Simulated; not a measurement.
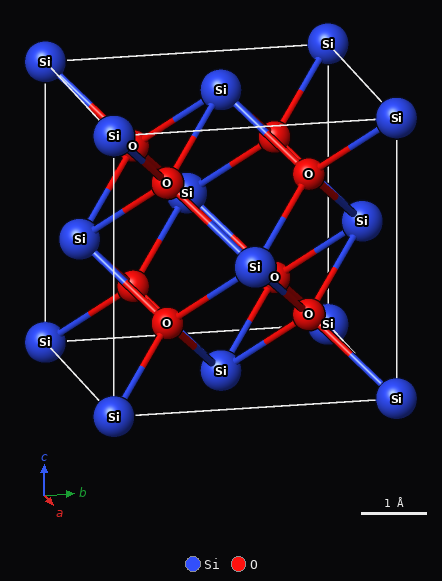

Normal modes of solid SiO$_{2}$ (a generated structure) at a fixed volume, space group Fm-3m (No. 225), at the zone centre. Style: ball-and-stick. Shown: the conventional cell (4 times the calculation's cell), slightly off an axis. Lengths and directions refer to the drawn axes.

These are results of DFT LDA, scalar-relativistic, plane waves, PAW, not measurements.

Input
```yaml
crystal:
  lattice:
    - [0.0, 2.254, 2.254]
    - [2.254, 0.0, 2.254]
    - [2.254, 2.254, 0.0]
  atoms:
    - { symbol: Si, position: [0.0, 0.0, 0.0] }
    - { symbol: O, position: [0.25, 0.25, 0.25] }
    - { symbol: O, position: [0.75, 0.75, 0.75] }
basis:
  ecutwfc: 420
kpoints:
  mp_grid: { grid: [10, 10, 10] }
hamiltonian:
  xc: lda
scf:
  occupations: { method: fixed }
output:
  eigenvalues: true
phonons:
  method: dfpt
  dielectric: true
  rigid_motions: translations
  eigenvectors: true
```

Launched with:
```bash
dft run input.yaml --threads 1 --pin off --max-ram 1228MiB --backend cpu --events-out ev --progress --plain --runs-dir out
```

Frequencies are those without the non-analytic (LO–TO) term.

**List the optical modes.**

The calculation's cell holds 3 atoms, so there are 6 optical modes, in 2 levels. The optical modes span T₁u + T₂g. No level is unstable.

| level | symmetry | frequency (cm⁻¹) | activity |
| --- | --- | --- | --- |
| 1 | T₁u | 289 | infrared-active |
| 2 | T₂g | 619 | Raman-active |

The displacement patterns (one member of each degenerate set):

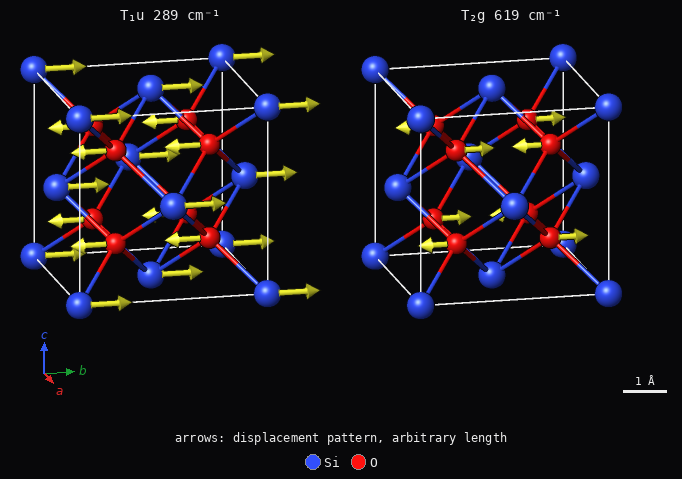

Cost: the LDA phonon run behind this took 1.7 min of wall time on one thread (processor not recorded). The program was a development build.
